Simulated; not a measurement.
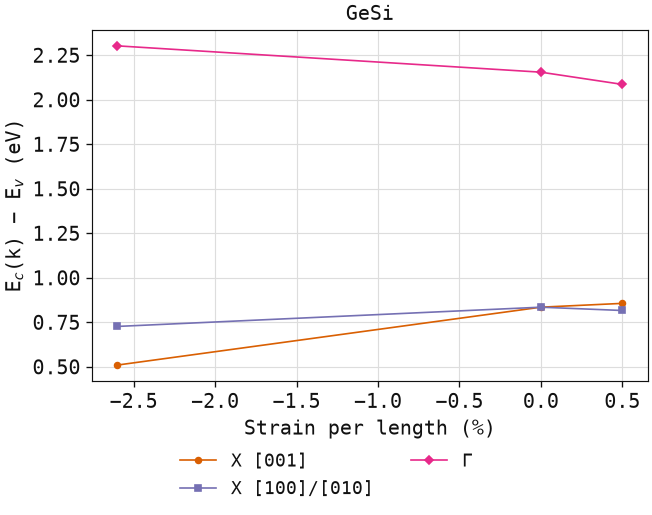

Lowest conduction level at each named k point, counted from the valence-band top at Γ.

System: zincblende GeSi, space group F-43m, 2 atoms in the primitive cell, relaxed with r2SCAN; unstrained, cubic a = 5.545 Å. The cell is strained along z with the other two lengths held; symmetry fixes the atoms. Points keep the names of the unstrained cell; those that the strain makes unlike carry their directions on the cubic axes x, y, z. r2SCAN, built-in PAW set, no spin polarisation, no spin-orbit coupling, 8×8×8 k mesh, 500 eV cutoff.

### How does the strain split the X points of the conduction band?

Unstrained, the X points are equivalent. At −2.6 % the lowest conduction level is 0.51 eV at X [001] and 0.73 eV at X [100]/[010] above the valence top, a splitting of 0.22 eV, or 83 meV for each 1 % of strain on average.

The values:
```csv
strain,X [001] (eV),X [100]/[010] (eV),Γ (eV)
−2.6 %,0.51,0.73,2.30
0 %,0.83,0.83,2.15
+0.5 %,0.86,0.82,2.09
```

The smallest gap over all k points computed is 0.43, 0.77 and 0.75 eV in turn; it lies up to 0.08 eV under the lowest value plotted. The strain splits the threefold valence top at Γ, and levels count from its highest part. Spin-orbit coupling is left out, which matters for Ge. The PAW data sets were made with another functional. LDA, GGA and most meta-GGA functionals understate gaps. The cell was built by a generator and needn't be a form met in nature.

Run times: 3 timed runs behind this (r2SCAN single point; inputs of 2 atoms) took 1.6 to 13 s of wall time each, on 2 to 4 threads (processor not recorded). Launch command of the longest: `dft run input.yaml --threads 2 --pin off --max-ram 2211MiB --backend cpu --events-out ev --progress --plain --runs-dir out`. The program was a development build.
